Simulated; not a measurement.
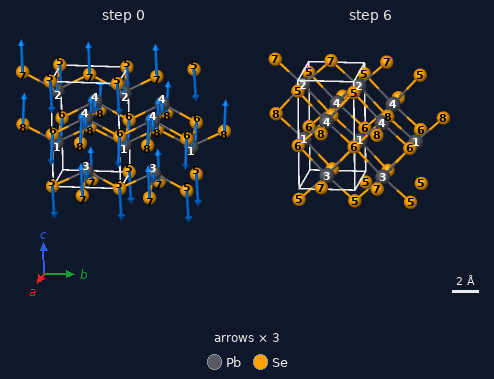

The structure of solid PbSe (a generated structure, set up in P1) (coarse preliminary run) before (left) and after (right) a relaxation, at one scale. The blue arrows give the displacements (the part carried along by the change of the cell is left out), magnified 3 times.

The picture is a ball-and-stick view of the cell of the calculation, repeated 1 × 2 × 1 with one cell outlined, seen from a free direction.

Level of theory: DFT PBE, scalar-relativistic, plane waves, PAW.

Input file:
```yaml
crystal:
  lattice:
    - [5.504474739, -0.0004859436, 0.0082833364]
    - [-0.0004859436, 5.3439927641, -0.0578834131]
    - [0.0130742264, -0.0913618391, 8.5159745335]
  atoms:
    - { symbol: Pb, position: [0.5055741176, -0.0035061651, 0.3431267324] }
    - { symbol: Pb, position: [0.5024673189, 0.0098342314, 0.8383413307] }
    - { symbol: Pb, position: [-0.0073593919, 0.4975721409, 0.1579083709] }
    - { symbol: Pb, position: [-0.0063187777, 0.5023730818, 0.6618329739] }
    - { symbol: Se, position: [0.0121113268, -0.0095140072, 0.0024844048] }
    - { symbol: Se, position: [-0.0029449717, 0.0039420157, 0.4946642589] }
    - { symbol: Se, position: [0.4857447655, 0.5034576675, -0.0010923302] }
    - { symbol: Se, position: [0.5107256126, 0.495841035, 0.5027342584] }
basis:
  ecutwfc: 420
kpoints:
  mp_grid: { grid: [4, 4, 2] }
hamiltonian:
  xc: pbe
scf:
  occupations: { method: gaussian, width: 0.1 }
  lower_state_search: "off"
output:
  forces: true
  stress: true
  eigenvalues: true
relax:
  adjacent_minimum: "off"
  f_tol: 0.025
  max_steps: 60
  cell: { stress_tol: 0.25 }
```

Launched with:
```bash
dft run input.yaml --threads 1 --pin off --max-ram 2048MiB --backend cpu --events-out ev --progress --plain --runs-dir out
```

Question: Describe what moved and what it gained.

Answer: The run was cut off at its time limit before it had confirmed the relaxation, so the last structure need not be the relaxed one. After 6 geometry steps the energy has fallen by 1.352 eV per cell of the calculation. The largest force component goes from 0.3 to 0.23 eV/Å. The pressure goes from −1.32 to 0.26 GPa. The atom that moves furthest relative to the cell is Se5 (0.92 Å along [−1 0 −3]). Largest moves by element: Se 0.92 Å, Pb 0.32 Å. The drawn cell changes as follows: a 5.504 → 6.195 Å (+12.5 %), b 5.344 → 4.438 Å (−17.0 %), c 8.516 → 8.787 Å (+3.2 %), α 91.2° → 90.2°, β 89.8° → 90.2°; the volume changes by −3.6 %. Near-neighbour distances that change, for instance: Pb1–Se7 4.036 → 3.251 Å, Pb4–Se5 4.032 → 3.299 Å, Pb2–Se8 3.921 → 3.221 Å, Pb3–Se6 3.939 → 3.289 Å. Among the angles between lasting bonds that change: Se5–Pb2–Se5 125.9° → 171.6°, Pb2–Se5–Pb2 125.9° → 171.6°, Pb3–Se7–Pb3 127.6° → 171.6°. The space group stays P1 (No. 1).

Cost: the PBE cell relaxation behind this (8 atoms in its input) was stopped at its time limit after 4.4 min of wall time on one thread of Arm Neoverse V1, with a peak memory of 0.57 GiB. The host was shared with other jobs. The program was a development build.
